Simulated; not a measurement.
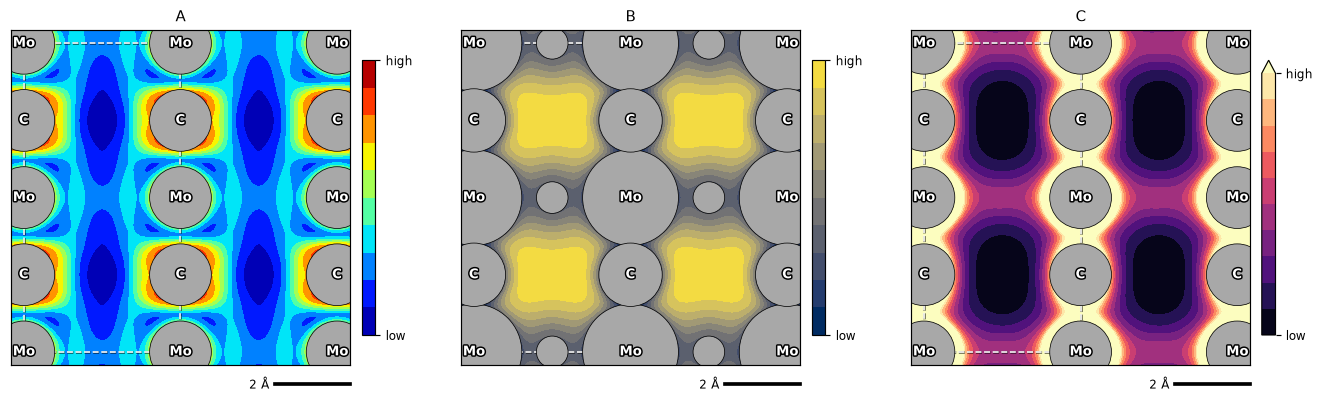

Mo2C: 3 fields on the (010) plane of the conventional cell, with unlabelled colour scales. Grey discs cover the atomic cores.

Space group P6₃/mmc; a structure generated by program, which may or may not match a known phase; computed without spin polarisation.

These are results of DFT PBE, scalar-relativistic, plane waves, PAW, not measurements.

### The panels show electron localisation function, electrostatic potential energy of an electron and valence pseudo-density in some order. Assign them.

Panel A: electron localisation function. Panel B: electrostatic potential energy of an electron (low next to the atoms, rising into the space between them). Panel C: valence pseudo-density.

The PBE single point behind this (6 atoms in its input) took 2.5 min of wall time on one thread of Intel Xeon Platinum 8259CL (Skylake/Cascade Lake), with a peak memory of 0.78 GiB. The host was shared, and the program was a development build.
